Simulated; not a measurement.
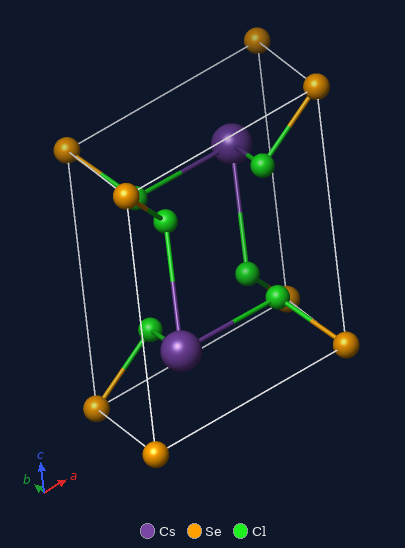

Ball-and-stick representation of a periodic structure, projected slightly off an axis. The wireframe shows the simulation cell.

```yaml
crystal:
  lattice:
    - [0.00000, 5.12714, 5.12714]
    - [5.12714, 0.00000, 5.12714]
    - [5.12714, 5.12714, 0.00000]
  atoms:
    - { symbol: Cs, position: [0.25000, 0.25000, 0.25000] }
    - { symbol: Cs, position: [0.75000, 0.75000, 0.75000] }
    - { symbol: Se, position: [0.00000, 0.00000, 0.00000] }
    - { symbol: Cl, position: [0.75500, 0.24500, 0.24500] }
    - { symbol: Cl, position: [0.24500, 0.75500, 0.24500] }
    - { symbol: Cl, position: [0.24500, 0.75500, 0.75500] }
    - { symbol: Cl, position: [0.75500, 0.24500, 0.75500] }
    - { symbol: Cl, position: [0.24500, 0.24500, 0.75500] }
    - { symbol: Cl, position: [0.75500, 0.75500, 0.24500] }
```

Theory: DFT, PAW plane waves, PBE, spin-orbit. Numerical settings: a 420 eV plane-wave basis, 5×5×5 k-points, Fermi-Dirac smearing of 0.032 eV, no moments seeded, so the run stays non-magnetic, spinor wavefunctions.

Question: How charged are the atoms, by the Bader scheme?

Answer: Cs +0.87 e; Se +1.13 e; Cl -0.48 e.

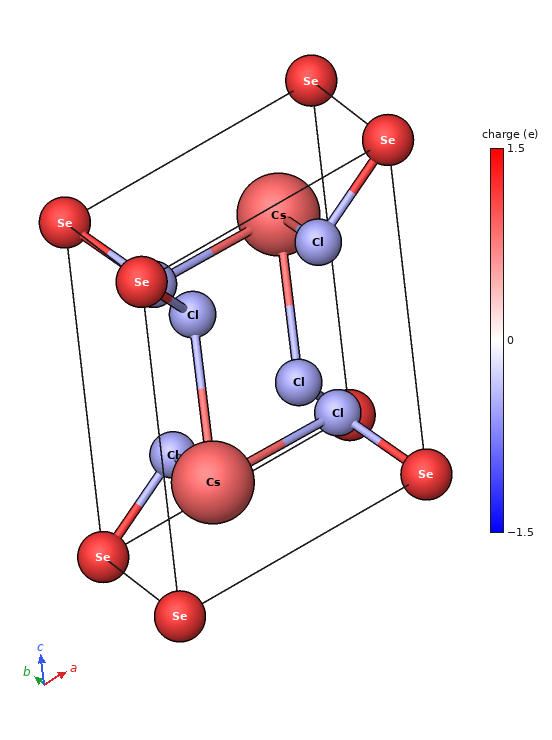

The atoms coloured by those charges.

What is drawn is a generated cell, made by putting these elements into a known structure type (the compound may or may not exist in this form); it hasn't been relaxed. It was the input of a calculation with the program.

At this level of theory the cell isn't at rest (force components up to 0.7 eV/Å), so its distances can differ from those at equilibrium, the more so the softer the solid.

Timing: the run behind this (9 atoms in its input) needed 3.8 min on 4 threads (processor not recorded). The program was a development build.
